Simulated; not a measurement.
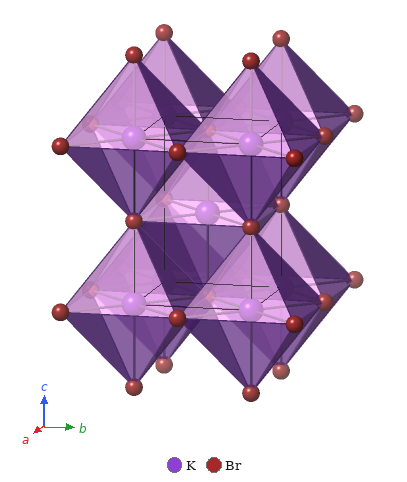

Polyhedral representation of a periodic structure, projected slightly off an axis. Atoms at the boundary of the conventional unit cell (the box) are drawn once for each face, edge or corner they touch. Some neighbours outside the box are added.

KBr, space group Immm (No. 71), a = 4.619 Å, b = 4.721 Å, c = 6.604 Å, α = 90.00°, β = 90.00°, γ = 90.00°. The cell started as a structure type filled with these elements by a generator (whether the compound takes this form wasn't checked). The cell was then strained or its atoms displaced on purpose. A calculation with the program used it as input.

This one geometry was computed with an electronic-structure code (DFT, plane waves, PAW) at three levels of theory: r2SCAN, PBE and HSE06. It was relaxed with r2SCAN and then strained.

How does the band gap change with the level of theory?

PBE: a gap of 4.40 eV, direct; r2SCAN: a gap of 5.04 eV, direct; HSE06: a gap of 5.57 eV, direct.

Collect the results in a table.

| level | cutoff (eV) | k-mesh of the run's cell | gap (eV) | pressure (GPa) |
| --- | --- | --- | --- | --- |
| r2SCAN | 500 | 6×6×6 | 5.04 | 0.0 |
| PBE | 420 | 6×6×6 | 4.40 | 0.7 |
| HSE06 | 420 | 4×4×4 | 5.57 | 0.4 |

Gaps are taken on the k-mesh, the band path or extra points of each run.

Wall times with 2 atoms in the input: PBE single point, 1.9 s; r2SCAN single point, 4.6 s; HSE06 single point, 27 s. They ran on 4 threads (processor not recorded). Each time covers all that its run computed. The program was a development build.
